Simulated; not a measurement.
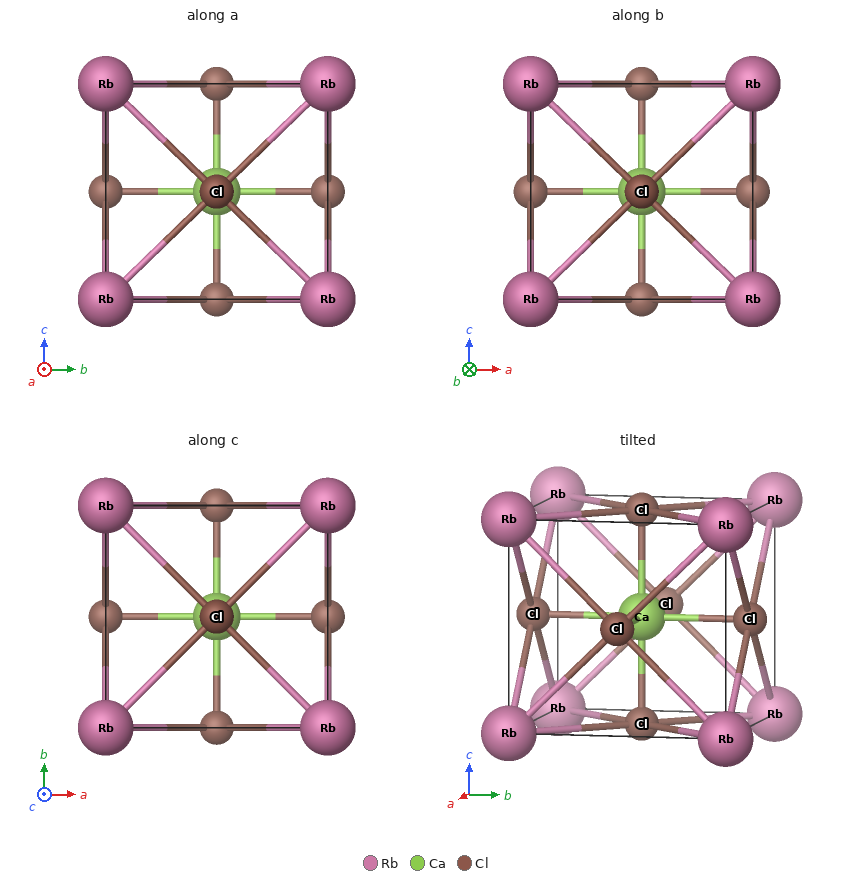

An orthographic ball-and-stick view of the structure, along the a axis, along the b axis, along the c axis and slightly off an axis. The lines enclose the conventional unit cell; boundary atoms appear with their images.

Lattice parameters: a = 5.368 Å, b = 5.368 Å, c = 5.207 Å, α = 90.00°, β = 90.00°, γ = 90.00°. Put a along x and b in the xy plane.

### Put the structure into a POSCAR file.

```
Rb Ca Cl
1.0
     5.368    0.000    0.000
     0.000    5.368    0.000
     0.000    0.000    5.207
Rb Ca Cl
1 1 3
Direct
  0.0000 0.0000 0.0000
  0.5000 0.5000 0.5000
  0.5000 0.0000 0.5000
  0.0000 0.5000 0.5000
  0.5000 0.5000 0.0000
```

The structure was taken from a structure type filled with these elements by a generator (whether the compound takes this form wasn't checked). The cell was then strained or its atoms displaced on purpose. It went into a calculation with the program.

Time and hardware: the r2SCAN single point behind this (5 atoms in its input) took 18 s (wall time) on 2 threads (processor not recorded). The program was a development build.
